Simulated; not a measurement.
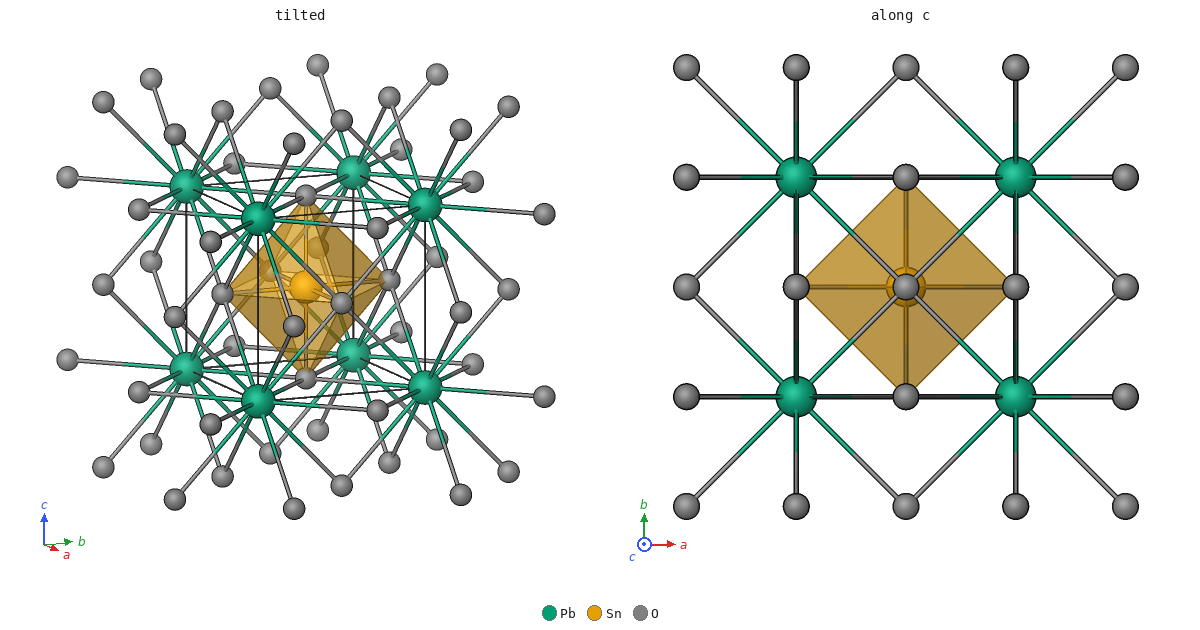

The crystal in a polyhedral representation, seen slightly off an axis and along the c axis. The parallelepiped is the conventional unit cell. Some neighbours outside the box are added.

SnPbO3, space group P4/mmm (No. 123), a = 4.076 Å, b = 4.076 Å, c = 4.177 Å, α = 90.00°, β = 90.00°, γ = 90.00°. The model was built from a structure type filled with these elements by a generator (whether the compound takes this form wasn't checked). The cell was then strained or its atoms displaced on purpose. A calculation with the program used it as input.

This one geometry was computed with an electronic-structure code (DFT, plane waves, PAW) at three levels of theory: HSE06, PBE and r2SCAN. It was relaxed with r2SCAN and then strained.

Which level gives the highest pressure at this volume, and what does that say about its equilibrium volume?

Answer. Highest: PBE (1.7 GPa), which points to the largest equilibrium volume. Lowest, with the smallest volume: HSE06 (-4.5 GPa). Levels within 0.5 GPa of each other can't be told apart.

How does the band gap change with the level of theory?

Answer. PBE: a gap of 1.15 eV, indirect; r2SCAN: a gap of 1.87 eV, indirect; HSE06: a gap of 2.81 eV, indirect.

Collect the results in a table.

Answer.
| level | cutoff (eV) | k-mesh of the run's cell | gap (eV) | pressure (GPa) |
| --- | --- | --- | --- | --- |
| HSE06 | 420 | 4×4×4 | 2.81 | -4.5 |
| PBE | 420 | 6×6×6 | 1.15 | 1.7 |
| r2SCAN | 500 | 6×6×6 | 1.87 | -3.8 |

Gaps are taken on the k-mesh or band path of each run.

Wall-clock times with 5 atoms in the input: PBE single point, 1.8 s; r2SCAN single point, 4.2 s; HSE06 single point, 35 s. They ran on 4 threads of Arm Neoverse V1. Launch command: `dft run input.yaml --threads 4 --pin off --max-ram 4608MiB --backend cpu --events-out ev --progress --plain --runs-dir out`. This isn't a like-for-like benchmark. The hosts were shared with other jobs. The program was a development build.
